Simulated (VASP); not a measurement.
Run report: In, molecular dynamics (part 2 of 4)

Continued. System: In (4 atoms in the cell). Method: Kohn-Sham DFT of a periodic cell, PBE, VASP PAW PBE potentials, recommended, no spin polarisation (VASP 6.6.1); cutoff 520 eV, 4×3×3 k-mesh, fermi-dirac of 0.05 eV. The structure was built on a prototype by a generator; it need not be a known phase.

Geometry of the input (Å; fractional positions):
```
-1.6556  1.6447  2.5109
4.9595  1.6310  2.5151
1.6419  4.9152  -2.5075
In 0.9978  0.0128  0.0156
In 0.5116  0.5286  0.0018
In 0.5346  0.0084  0.5089
In 0.9989  0.4953  0.5220
```

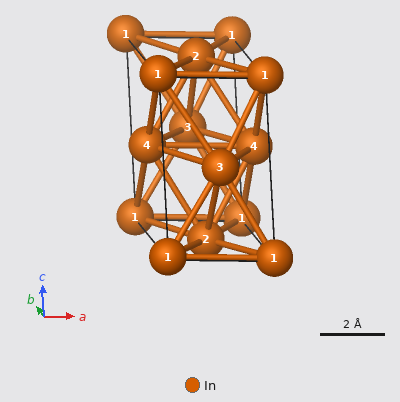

*The structure as given in the input (ball-and-stick view of the cell of the calculation, seen slightly off an axis; atoms are numbered from 1 in the order of the input).*

OSZICAR, continued:
```
DAV:   4    -0.988719182905E+01   -0.30606E-06   -0.29817E-06   610   0.141E-02
     30 T=  1174. E= -.95018988E+01 F= -.98871918E+01 E0= -.98751963E+01  EK= 0.45516E+00 SP= -.72E-01 SK= 0.22E-02
       N       E                     dE             d eps       ncg     rms          rms(c)
DAV:   1    -0.988151854773E+01    0.56730E-02   -0.96600E-04   738   0.392E-01    0.456E-03
DAV:   2    -0.988152045071E+01   -0.19030E-05   -0.22289E-05   937   0.824E-02    0.373E-03
DAV:   3    -0.988152071104E+01   -0.26033E-06   -0.36363E-06   638   0.348E-02    0.264E-03
DAV:   4    -0.988152093166E+01   -0.22062E-06   -0.25730E-06   631   0.141E-02
     31 T=  1177. E= -.95018960E+01 F= -.98815209E+01 E0= -.98694733E+01  EK= 0.45657E+00 SP= -.79E-01 SK= 0.23E-02
       N       E                     dE             d eps       ncg     rms          rms(c)
DAV:   1    -0.987564140989E+01    0.58793E-02   -0.96263E-04   730   0.387E-01    0.353E-03
DAV:   2    -0.987564292529E+01   -0.15154E-05   -0.19238E-05  1013   0.817E-02    0.178E-03
DAV:   3    -0.987564324137E+01   -0.31609E-06   -0.37636E-06   659   0.366E-02    0.146E-03
DAV:   4    -0.987564349921E+01   -0.25783E-06   -0.26244E-06   610   0.154E-02
     32 T=  1181. E= -.95018903E+01 F= -.98756435E+01 E0= -.98635587E+01  EK= 0.45801E+00 SP= -.87E-01 SK= 0.25E-02
       N       E                     dE             d eps       ncg     rms          rms(c)
DAV:   1    -0.986956060934E+01    0.60826E-02   -0.96477E-04   754   0.399E-01    0.291E-03
DAV:   2    -0.986956208751E+01   -0.14782E-05   -0.16393E-05   903   0.719E-02    0.249E-03
DAV:   3    -0.986956233326E+01   -0.24575E-06   -0.34734E-06   680   0.336E-02    0.140E-03
DAV:   4    -0.986956263087E+01   -0.29761E-06   -0.29825E-06   617   0.143E-02
     33 T=  1185. E= -.95018897E+01 F= -.98695626E+01 E0= -.98574543E+01  EK= 0.45944E+00 SP= -.94E-01 SK= 0.26E-02
       N       E                     dE             d eps       ncg     rms          rms(c)
DAV:   1    -0.986325819698E+01    0.63041E-02   -0.96844E-04   765   0.396E-01    0.288E-03
DAV:   2    -0.986325998562E+01   -0.17886E-05   -0.20870E-05   995   0.812E-02    0.266E-03
DAV:   3    -0.986326026193E+01   -0.27631E-06   -0.34513E-06   708   0.347E-02    0.158E-03
DAV:   4    -0.986326052983E+01   -0.26790E-06   -0.25479E-06   610   0.133E-02
     34 T=  1188. E= -.95018837E+01 F= -.98632605E+01 E0= -.98511410E+01  EK= 0.46083E+00 SP= -.10E+00 SK= 0.27E-02
       N       E                     dE             d eps       ncg     rms          rms(c)
DAV:   1    -0.985674244293E+01    0.65178E-02   -0.95921E-04   706   0.394E-01    0.397E-03
DAV:   2    -0.985674402429E+01   -0.15814E-05   -0.19548E-05  1006   0.821E-02    0.203E-03
DAV:   3    -0.985674439793E+01   -0.37364E-06   -0.47132E-06   652   0.405E-02    0.210E-03
DAV:   4    -0.985674469835E+01   -0.30042E-06   -0.29970E-06   631   0.163E-02
     35 T=  1192. E= -.95018819E+01 F= -.98567447E+01 E0= -.98446246E+01  EK= 0.46213E+00 SP= -.11E+00 SK= 0.27E-02
       N       E                     dE             d eps       ncg     rms          rms(c)
DAV:   1    -0.985000301560E+01    0.67414E-02   -0.95581E-04   721   0.391E-01    0.674E-03
DAV:   2    -0.985000473996E+01   -0.17244E-05   -0.24791E-05  1097   0.112E-01    0.485E-03
DAV:   3    -0.985000509948E+01   -0.35951E-06   -0.39600E-06   659   0.376E-02    0.298E-03
DAV:   4    -0.985000541624E+01   -0.31677E-06   -0.26986E-06   589   0.157E-02
     36 T=  1195. E= -.95018739E+01 F= -.98500054E+01 E0= -.98378942E+01  EK= 0.46331E+00 SP= -.12E+00 SK= 0.28E-02
       N       E                     dE             d eps       ncg     rms          rms(c)
DAV:   1    -0.984304492759E+01    0.69602E-02   -0.95651E-04   652   0.393E-01    0.631E-03
DAV:   2    -0.984304625801E+01   -0.13304E-05   -0.20525E-05   899   0.110E-01    0.415E-03
DAV:   3    -0.984304655663E+01   -0.29862E-06   -0.39498E-06   645   0.344E-02    0.286E-03
DAV:   4    -0.984304682840E+01   -0.27178E-06   -0.28801E-06   631   0.189E-02
     37 T=  1197. E= -.95018636E+01 F= -.98430468E+01 E0= -.98309522E+01  EK= 0.46434E+00 SP= -.13E+00 SK= 0.28E-02
       N       E                     dE             d eps       ncg     rms          rms(c)
DAV:   1    -0.983586081519E+01    0.71857E-02   -0.95224E-04   703   0.395E-01    0.416E-03
DAV:   2    -0.983586305201E+01   -0.22368E-05   -0.29333E-05  1113   0.105E-01    0.385E-03
DAV:   3    -0.983586332166E+01   -0.26964E-06   -0.35213E-06   645   0.345E-02    0.330E-03
DAV:   4    -0.983586358808E+01   -0.26643E-06   -0.25629E-06   610   0.156E-02
     38 T=  1200. E= -.95018523E+01 F= -.98358636E+01 E0= -.98237920E+01  EK= 0.46519E+00 SP= -.13E+00 SK= 0.28E-02
       N       E                     dE             d eps       ncg     rms          rms(c)
DAV:   1    -0.982844957657E+01    0.74137E-02   -0.93536E-04   631   0.405E-01    0.110E-02
DAV:   2    -0.982844921155E+01    0.36502E-06   -0.28748E-05  1072   0.175E-01    0.329E-03
DAV:   3    -0.982844975287E+01   -0.54132E-06   -0.64873E-06   647   0.293E-02    0.146E-03
DAV:   4    -0.982845001003E+01   -0.25716E-06   -0.29360E-06   610   0.335E-02
     39 T=  1201. E= -.95018389E+01 F= -.98284500E+01 E0= -.98164064E+01  EK= 0.46583E+00 SP= -.14E+00 SK= 0.28E-02
       N       E                     dE             d eps       ncg     rms          rms(c)
DAV:   1    -0.982080868934E+01    0.76411E-02   -0.92884E-04   610   0.444E-01    0.102E-02
DAV:   2    -0.982080779998E+01    0.88936E-06   -0.12087E-05   931   0.124E-01    0.749E-03
DAV:   3    -0.982080808247E+01   -0.28250E-06   -0.60444E-06   683   0.447E-02    0.292E-03
DAV:   4    -0.982080854302E+01   -0.46055E-06   -0.41255E-06   610   0.342E-02
     40 T=  1202. E= -.95018202E+01 F= -.98208085E+01 E0= -.98087973E+01  EK= 0.46625E+00 SP= -.15E+00 SK= 0.28E-02
```

Parts of OUTCAR:
```
EDIFF = 1E-5
   ENCUT = 520
   GGA = PE
   IBRION = 0
   ISIF = 2
   ISMEAR = -1
   ISYM = 0
   LASPH = True
   LREAL = False
   NELM = 100
   NELMIN = 4
   NSW = 40
   POTIM = 1.0
   PREC = Accurate
   TEBEG = 1200.0

 ion  position               nearest neighbor table
   1  0.998  0.013  0.016-   3 3.26   2 3.28   3 3.30   3 3.31   2 3.34   2 3.34   4 3.35   4 3.51
                             2 3.51   3 3.53
   2  0.512  0.529  0.002-   4 3.26   1 3.28   4 3.31   1 3.34   3 3.34   1 3.34   4 3.34   4 3.50
                             1 3.51   3 3.52
   3  0.535  0.008  0.509-   1 3.26   4 3.30   1 3.30   4 3.31   1 3.31   4 3.33   2 3.34   2 3.52
                             1 3.53   4 3.54
   4  0.999  0.495  0.522-   2 3.26   3 3.30   2 3.31   3 3.31   3 3.33   2 3.34   1 3.35   2 3.50
                             1 3.51   3 3.54

IMPORTANT INFORMATION: All symmetrisations will be switched off!
NOSYMM: (Re-)initialisation of all symmetry stuff for point group C_1.

----------------------------------------------------------------------------------------

                                     Primitive cell

  volume of cell :     108.9663

  direct lattice vectors                    reciprocal lattice vectors
    -1.655615000  1.644677000  2.510906000    -0.150979974  0.152024273  0.199133088
     4.959469000  1.630995000  2.515050000     0.151107897  0.000263820  0.099463143
     1.641934000  4.915199000 -2.507521000     0.000377821  0.152494108 -0.099636556

  length of vectors
     3.427925379  5.794993870  5.756977509     0.292506955  0.180904901  0.182159378

  position of ions in fractional coordinates (direct lattice)
     0.997816000  0.012795000  0.015608000
     0.511628000  0.528642000  0.001798000
     0.534566000  0.008416000  0.508896000
     0.998926000  0.495280000  0.521998000

  ion indices of the primitive-cell ions
   primitive index   ion index
                 1           1
                 2           2
                 3           3
                 4           4

----------------------------------------------------------------------------------------

 KPOINTS: k-points

Automatic generation of k-mesh.
 Grid dimensions read from file:
 generate k-points for:    4    3    3

 Generating k-lattice:

  Cartesian coordinates                     Fractional coordinates (reciprocal lattice)
    -0.037744994  0.038006068  0.049783272     0.250000000  0.000000000  0.000000000
     0.050369299  0.000087940  0.033154381    -0.000000000  0.333333333  0.000000000
     0.000125940  0.050831369 -0.033212185     0.000000000  0.000000000  0.333333333

  Length of vectors
     0.073126739  0.060301634  0.060719793

  Shift w.r.t. Gamma in fractional coordinates (k-lattice)
     0.000000000  0.000000000  0.000000000

 Subroutine IBZKPT returns following result:
 ===========================================

 Found     19 irreducible k-points:

 Following reciprocal coordinates:
            Coordinates               Weight
  0.000000  0.000000  0.000000      1.000000
  0.250000 -0.000000 -0.000000      2.000000
  0.500000 -0.000000 -0.000000      1.000000
  0.000000  0.333333  0.000000      2.000000
  0.250000  0.333333 -0.000000      2.000000
  0.500000  0.333333 -0.000000      2.000000
 -0.250000  0.333333  0.000000      2.000000
  0.000000  0.000000  0.333333      2.000000
  0.250000  0.000000  0.333333      2.000000
  0.500000 -0.000000  0.333333      2.000000
 -0.250000  0.000000  0.333333      2.000000
 -0.000000  0.333333  0.333333      2.000000
  0.250000  0.333333  0.333333      2.000000
  0.500000  0.333333  0.333333      2.000000
 -0.250000  0.333333  0.333333      2.000000
  0.000000 -0.333333  0.333333      2.000000
  0.250000 -0.333333  0.333333      2.000000
  0.500000 -0.333333  0.333333      2.000000
 -0.250000 -0.333333  0.333333      2.000000
   k-points           NKPTS =     19   k-points in BZ     NKDIM =     19   number of bands    NBANDS=     31
   number of dos      NEDOS =    301   number of ions     NIONS =      4
   total plane-waves  NPLWV =  64512
   dimension x,y,z NGX =    28 NGY =   48 NGZ =   48
   dimension x,y,z NGXF=    56 NGYF=   96 NGZF=   96
   ions per type =               4
   NGX,Y,Z   is equivalent  to a cutoff of  13.58, 13.77, 13.86 a.u.
   NGXF,Y,Z  is equivalent  to a cutoff of  27.16, 27.54, 27.72 a.u.
 SYSTEM =  unknown system
   PREC   = accura    normal or accurate (medium, high low for compatibility)
   ISTART =      0    job   : 0-new  1-cont  2-samecut
   ICHARG =      2    charge: 1-file 2-atom 10-const
   ISPIN  =      1    spin polarized calculation?
   LNONCOLLINEAR =      F non collinear calculations
   LSORBIT =      F    spin-orbit coupling
   LASPH  =      T    aspherical Exc in radial PAW
   ENCUT  =  520.0 eV  38.22 Ry    6.18 a.u.   6.37 10.77 10.70*2*pi/ulx,y,z
   NELM   =    100;   NELMIN=  4; NELMDL= -5     # of ELM steps
   EDIFF  = 0.1E-04   stopping-criterion for ELM
   LREAL  =      F    real-space projection
   EDIFFG = 0.1E-03   stopping-criterion for IOM
   NSW    =     40    number of steps for IOM
   IBRION =      0    ionic relax: 0-MD 1-quasi-New 2-CG
   NFREE  =      0    steps in history (QN), initial steepest desc. (CG)
   ISIF   =      2    stress and relaxation
   ISYM   =      0    0-nonsym 1-usesym 2-fastsym
   POTIM  = 1.0000    time-step for ionic-motion
   TEBEG  = 1200.0;   TEEND  =1200.0 temperature during run
   PSTRESS=    0.0 pullay stress
   NELECT =      52.0000    total number of electrons
   NUPDOWN=      -1.0000    fix difference up-down
   EMIN   =  10.00;   EMAX   =-10.00  energy-range for DOS
   EFERMI =   0.00;   METHOD = LEGACY
   ISMEAR =    -1;   SIGMA  =   0.05  broadening in eV -4-tet -1-fermi 0-gaus
   EFERMI_NEDOS =   21; number of points for ismear=-14 and -15
   IALGO  =     38    algorithm
   IMIX   =      4    mixing-type and parameters
     AMIX     =   0.40;   BMIX     =  1.00
     AMIX_MAG =   1.60;   BMIX_MAG =  1.00
  volume/ion in A,a.u.               =      27.24       183.84
  Fermi-wavevector in a.u.,A,eV,Ry     =   1.279318  2.417561 22.268044  1.636655
  Thomas-Fermi vector in A             =   2.411811
   LORBIT       =      0    0 simple, 1 ext, 2 COOP (PROOUT), +10 PAW based schemes
   GGA     = PE    functional components
   LHFCALC =     F    Hartree Fock is set to
   AEXX    =    0.0000 exact exchange contribution
   IVDW    =     0    specifies the selected vdW correction
   LEPSILON=     F    determine dielectric tensor
   LRPA    =     F    only Hartree local field effects (RPA)
 molecular dynamics for ions
 non-spin polarized calculation
  energy-cutoff  :      520.00
  volume of cell :      108.97
 maximum number of plane-waves:      2961
 NGX is ok and might be reduce to    28
   NGX = 13   NGY = 21   NGZ = 21

--------------------------------------- Ionic step        1  -------------------------------------------

 number of electron      51.9999995 magnetization

 Free energy of the ion-electron system (eV)
  ---------------------------------------------------
  ext. energy  EPLUGINS =         0.00000000
  ---------------------------------------------------
  free energy    TOTEN  =        -9.96740328 eV

  energy without entropy =       -9.95104475  energy(sigma->0) =       -9.95922402

------------------------ aborting loop because EDIFF is reached ----------------------------------------

  FORCE on cell =-STRESS in cart. coord.  units (eV):
  Direction    XX          YY          ZZ          XY          YZ          ZX
  --------------------------------------------------------------------------------------
  -------------------------------------------------------------------------------------
  Total        0.2450231      0.1713101      0.8752602     -0.5083387      1.3724371     -1.3563108
  in kB        3.6026788      2.5188454     12.8693214     -7.4743189     20.1795246    -19.9424119
  external PRESSURE =       6.3302819 kB  Pullay stress =       0.0000000 kB

 VOLUME and BASIS-vectors are now :
 -----------------------------------------------------------------------------
  energy-cutoff  :      520.00
  volume of cell :      108.97
      direct lattice vectors                 reciprocal lattice vectors
    -1.655615000  1.644677000  2.510906000    -0.150979974  0.152024273  0.199133088
     4.959469000  1.630995000  2.515050000     0.151107897  0.000263820  0.099463143
     1.641934000  4.915199000 -2.507521000     0.000377821  0.152494108 -0.099636556

 POSITION                                       TOTAL-FORCE (eV/Angst)
 -----------------------------------------------------------------------------------
     -1.56292      1.73867      2.49846         0.061711      0.024797     -0.030881
      1.77768      1.71251      2.60970        -0.077338      0.085587     -0.028129
     -0.00772      3.39424      0.08734        -0.013643     -0.028104      0.040449
      1.65958      5.01643      2.44494         0.029818     -0.082169      0.017910
 -----------------------------------------------------------------------------------
    total drift:                                0.000548      0.000111     -0.000652

  FREE ENERGIE OF THE ION-ELECTRON SYSTEM (eV)
  ---------------------------------------------------
  free  energy   TOTEN  =        -9.9674032838 eV

  energy  without entropy=       -9.9510447528  energy(sigma->0) =       -9.95922402

  ENERGY OF THE ELECTRON-ION-THERMOSTAT SYSTEM (eV)
  ---------------------------------------------------
% ion-electron   TOTEN  =        -9.967403  see above
  kinetic energy EKIN   =         0.465381
  kin. lattice  EKIN_LAT=         0.000000  (temperature 1200.11 K)
  nose potential ES     =         0.000000
  nose kinetic   EPS    =         0.000000
  ---------------------------------------------------
  total energy   ETOTAL =        -9.502022 eV

--------------------------------------- Ionic step        2  -------------------------------------------

 number of electron      51.9999994 magnetization

------------------------ aborting loop because EDIFF is reached ----------------------------------------

  FORCE on cell =-STRESS in cart. coord.  units (eV):
  Direction    XX          YY          ZZ          XY          YZ          ZX
  --------------------------------------------------------------------------------------
  -------------------------------------------------------------------------------------
  Total        0.2981900      0.2287089      0.9374225     -0.5087703      1.3633151     -1.3605520
  in kB        4.3844140      3.3628036     13.7833198     -7.4806648     20.0454002    -20.0047729
  external PRESSURE =       7.1768458 kB  Pullay stress =       0.0000000 kB

 VOLUME and BASIS-vectors are now :
 -----------------------------------------------------------------------------
  energy-cutoff  :      520.00
  volume of cell :      108.97
      direct lattice vectors                 reciprocal lattice vectors
    -1.655615000  1.644677000  2.510906000    -0.150979974  0.152024273  0.199133088
     4.959469000  1.630995000  2.515050000     0.151107897  0.000263820  0.099463143
     1.641934000  4.915199000 -2.507521000     0.000377821  0.152494108 -0.099636556

 POSITION                                       TOTAL-FORCE (eV/Angst)
 -----------------------------------------------------------------------------------
     -1.56510      1.74453      2.49670         0.062799      0.000363     -0.022336
      1.77625      1.71110      2.61188        -0.073554      0.090255     -0.032488
     -0.00679      3.39018      0.08605        -0.003610     -0.005978      0.040811
      1.66226      5.01604      2.44583         0.014936     -0.084235      0.011723
 -----------------------------------------------------------------------------------
    total drift:                                0.000572      0.000404     -0.002290

  FREE ENERGIE OF THE ION-ELECTRON SYSTEM (eV)
  ---------------------------------------------------
  free  energy   TOTEN  =        -9.9674645759 eV

  energy  without entropy=       -9.9509412393  energy(sigma->0) =       -9.95920291
```

The PBE dynamics run behind this (4 atoms in its input) needed 8.6 min on one MPI rank of AMD EPYC 9R14 (Zen 4). The command was `mpirun -np 1 vasp_std > vasp.out`. The host was shared with other jobs.
